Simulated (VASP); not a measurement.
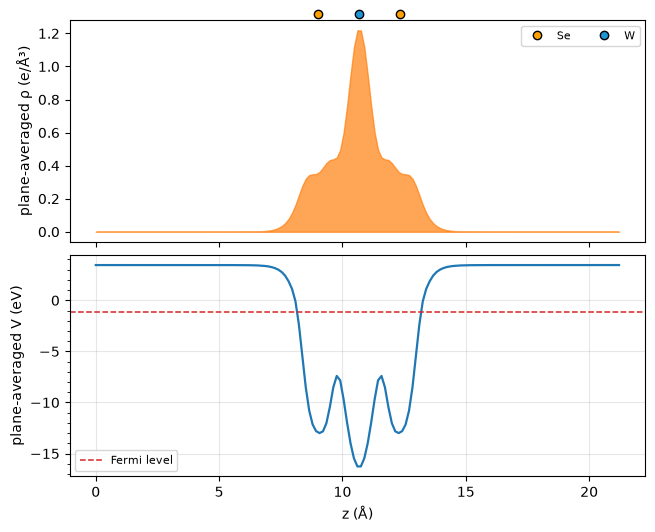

The picture shows: WSe2. Plane average of the electrostatic potential energy of an electron and of the valence pseudo-density across the slab. Circles mark the heights of the atoms.

Not relaxed (largest force 0.3 eV/Å).

These are results of VASP 6.6.1, Kohn-Sham DFT of a periodic cell, LDA, VASP PAW LDA potentials, recommended, not measurements.

In a PAW calculation such maps are meaningful between the atoms, not at the nuclei.

How far above the Fermi level of the calculation is the vacuum level?

4.6 eV. The slab has a gap, so where the Fermi level lies in it, or at its edge, is a convention, and this isn't a work function in the metallic sense.

How thick is the slab, and how wide the vacuum?

The outermost nuclei are 3.3 Å apart, in 3 atomic planes; the rest of the cell's height, 18.0 Å, is vacuum.

The VASP run behind this needed 32 s on one MPI rank of Intel Xeon Platinum 8488C (Sapphire Rapids). The command was `mpirun -np 1 vasp_std > vasp.out`. The host was shared with other jobs, which can slow a run.
